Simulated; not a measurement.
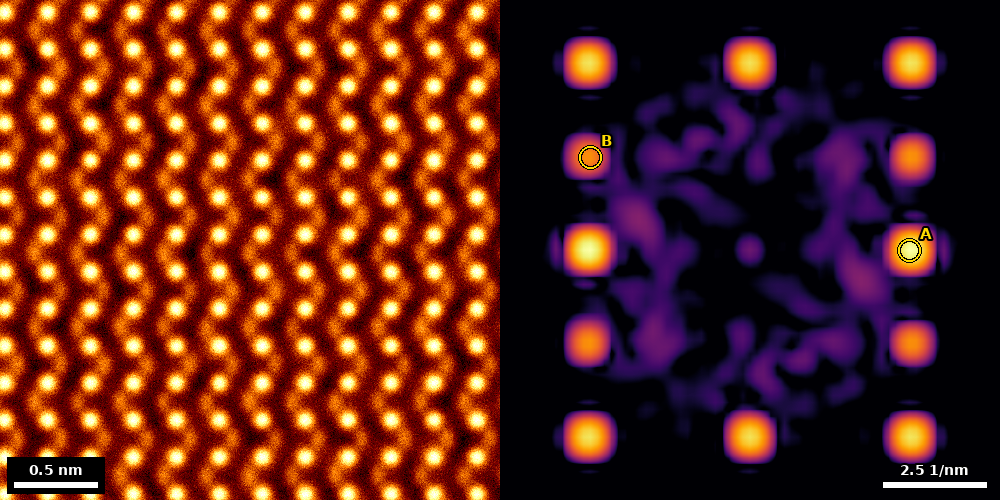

iDPC-like image of a crystal. Simulated as the projected potential of neutral atoms (B = 0.8 Å²) blurred by a 0.55 Å probe, the thin-sample limit of integrated differential phase contrast. The display is stretched by a gamma of 0.65; percentages refer to the linear signal. Shot noise and the speckle of an amorphous layer were added.

The right panel is the modulus of the image's Fourier transform on a logarithmic scale.

### Which lattice spacings do the marked spots stand for, and what angle do A and B enclose?

A: 2.6 Å, B: 2.2 Å; A and B enclose about 150°.

The crystal is OsO$_{2}$ (P4_2/mnm, No. 136) along [101]; the spots are (-1 0 1) and (1 -1 -1). Structure used: coordinates from a relaxation (final pressure about 5 GPa) with DFT, PAW plane waves, lda+U, spin-orbit; the starting structure was generated, so it need not be a known form of this composition.

The run behind this (6 atoms in its input) took 3.1 min of wall time on 2 threads of Arm Neoverse V2. The command was `dft run input.yaml --threads 2 --pin off --max-ram 3584MiB --backend cpu --events-out ev --progress --plain --runs-dir out`. The host was shared, and the program was a development build.
